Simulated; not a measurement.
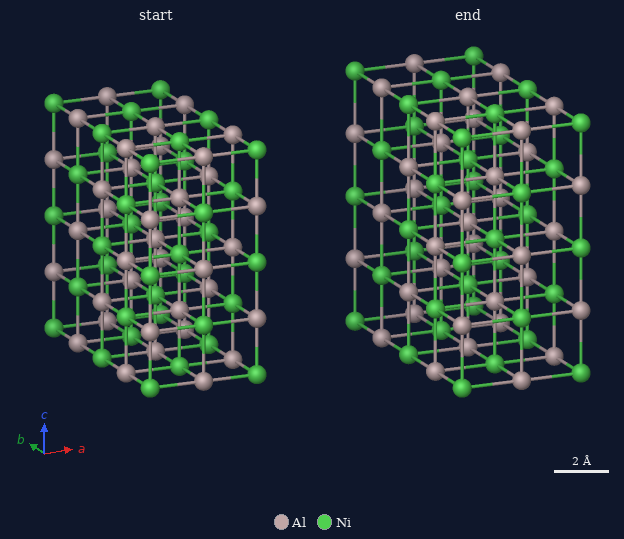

The structure of solid AlNi (a generated structure, set up in Fm-3m) (coarse preliminary run) before (left) and after (right) a relaxation, at one scale.

The picture is a ball-and-stick view of the conventional cell (4 times the calculation's cell), repeated 1 × 2 × 2 with one cell outlined, seen slightly off an axis. Lengths and directions refer to the drawn axes.

Theory: DFT PBE, scalar-relativistic, plane waves, PAW.

Input file:
```yaml
crystal:
  lattice:
    - [0.0, 2.18205451, 2.18205451]
    - [2.18205451, 0.0, 2.18205451]
    - [2.18205451, 2.18205451, 0.0]
  atoms:
    - { symbol: Al, position: [0.5, 0.5, 0.5] }
    - { symbol: Ni, position: [0.0, 0.0, 0.0], spin: 2.0 }
basis:
  ecutwfc: 420
kpoints:
  mp_grid: { grid: [6, 6, 6] }
hamiltonian:
  xc: pbe
scf:
  occupations: { method: gaussian, width: 0.1 }
  lower_state_search: "off"
output:
  forces: true
  stress: true
  eigenvalues: true
  populations: true
magnetization:
  spin_polarized: true
relax:
  adjacent_minimum: "off"
  f_tol: 0.04
  max_steps: 70
  cell: { stress_tol: 0.4 }
```

Run as
```bash
dft run input.yaml --threads 1 --pin off --max-ram 2560MiB --backend cpu --events-out ev --progress --plain --runs-dir out
```

**What changed between the two?**

The atoms keep their places relative to the cell (all moves are under 0.005 Å). The volume changes by +37.9 %, with a = b = c 4.364 → 4.858 Å (+11.3 %). Near-neighbour distances that change, for instance: Al1–Ni2 2.182 → 2.429 Å. The space group stays Fm-3m (No. 225). Over 6 accepted moves (8 points after the start) the energy falls by 654 meV per atom. All forces vanish by symmetry, so only the cell relaxes. The pressure goes from 70.29 to 0.04 GPa. The SCF was repeated twice at an unchanged geometry on a basis and grid sized afresh for the cell, which shifted the energy by 16.9 meV per atom at most. The program noted that the starting moments weren't kept.

Run time: the PBE cell relaxation behind this (2 atoms in its input) took 12 s of wall time on one thread of Intel Xeon at 2.7 GHz, with a peak memory of 0.31 GiB. The host was shared, so the time is rough. The program was a development build.
